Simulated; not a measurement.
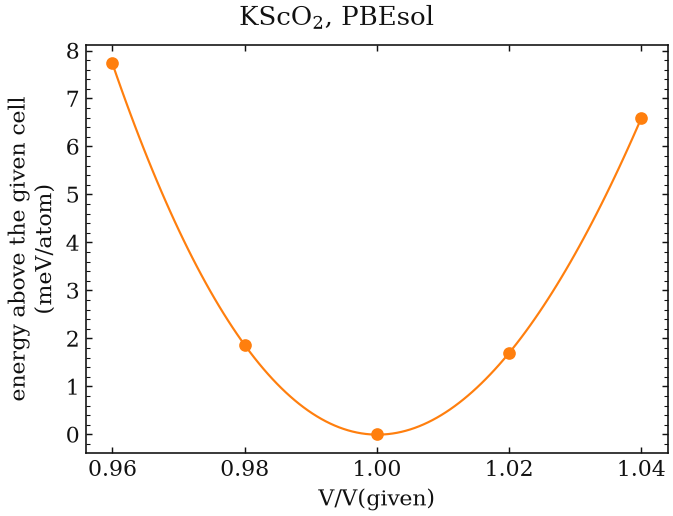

The figure shows the energy above the given cell against V/V(given) for KScO₂, space group R-3m (No. 166) (cell built by us, not taken from a database).

The given structure:
```
K Sc O
1.0
     1.59960    0.92353    6.05586
    -1.59960    0.92353    6.05586
     0.00000   -1.84706    6.05586
K Sc O
1 1 2
Direct
  0.50000 0.50000 0.50000
  0.00000 0.00000 0.00000
  0.27377 0.27377 0.27377
  0.72623 0.72623 0.72623
```

Method: plane-wave density functional theory, PAW datasets, Gaussian smearing 0.05 eV: equation of state, the given cell scaled in volume with shape and atoms relaxed at each volume (as far as symmetry leaves them free); third-order Birch-Murnaghan fit. Level: PBEsol, no spin polarisation.

- PAW set: soft_2
- wave cutoff: 420 eV
- k mesh: 12×12×12

V(given) is 13.42 Å³/atom.

From this curve and the settings, what does the calculation give for the pressure and gap on the k mesh at the same points?

The pressure falls from 4.777 GPa at V/V(given) 0.96 to −3.794 GPa at 1.04, and changes sign near 1.00. The gap on the k mesh stays open and runs from 3.621 eV at V/V(given) 0.96 to 3.608 eV at 1.04, with its largest value, 3.622 eV, at 0.98.

```csv
V/V(given),pressure (GPa),gap on the k mesh (eV)
0.96,4.777,3.621
0.98,2.259,3.622
1.00,0.007,3.619
1.02,-2.002,3.614
1.04,-3.794,3.608
```

Wall times with 4 atoms in the input, where recorded: PBEsol fixed-volume relaxation (4 runs), 18 to 20 s each; PBEsol single point, 22 s. They ran on 4 threads (processor not recorded). This isn't a like-for-like benchmark. The program was a development build.
